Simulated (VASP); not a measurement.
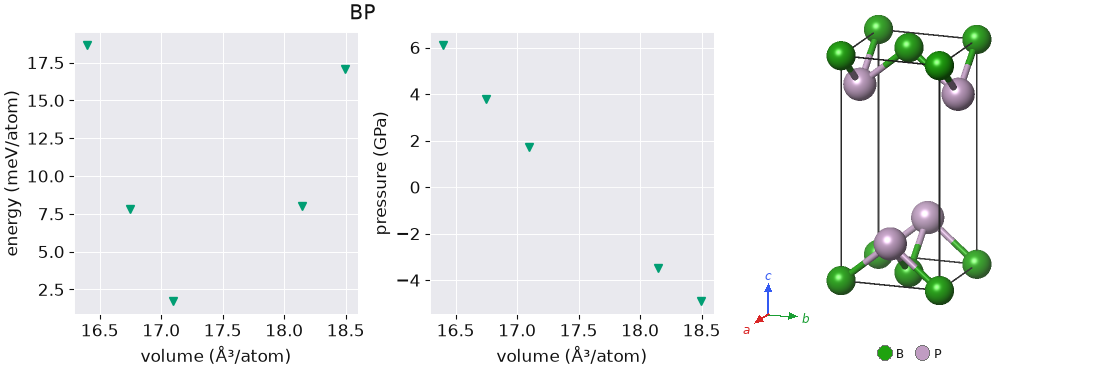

Plotted: energy and pressure against volume for BP, space group P4/nmm (No. 129) (cell built by us, not taken from a database). The conventional cell is drawn beside the plot.

Cell as given: a = 3.157 Å, b = 3.157 Å, c = 7.003 Å, α = 90.00°, β = 90.00°, γ = 90.00°; 4 atoms.

How it was computed, with VASP 6.6.1: plane-wave DFT, no spin polarisation; energies at scaled volumes of the given cell, shape and fractions fixed, counted from the fit's minimum, third-order Birch-Murnaghan fit. Level: PBE.

| setting | value |
| --- | --- |
| k mesh | 8×8×4 |
| occupations | Fermi–Dirac |
| smearing width | 0.05 eV |
| potentials | VASP PAW PBE potentials, recommended |
| wave cutoff | 520 eV |

The points at volume 17.45 Å³/atom and 17.79 Å³/atom are left out of the plot. What values does the calculation give there?

```tsv
volume (Å³/atom)	energy (meV/atom)	pressure (GPa)
17.45	0.01	-0.19
17.79	2.23	-1.91
```

Limits of the calculation: the atomic fractions, and in a volume scan the shape, are frozen while scaling, which makes layered, chain and framework solids too stiff.

Wall-clock times with 4 atoms in the input: PBE equation of state (7 runs), 44 s to 5.8 min each; PBE single point, 55 s. They ran on one MPI rank of AMD EPYC 7R43 (Zen 3). Launch command: `mpirun -np 1 vasp_std > vasp.out`. The times give a sense of scale, and aren't a controlled comparison. The hosts were shared with other jobs, which can slow a run.
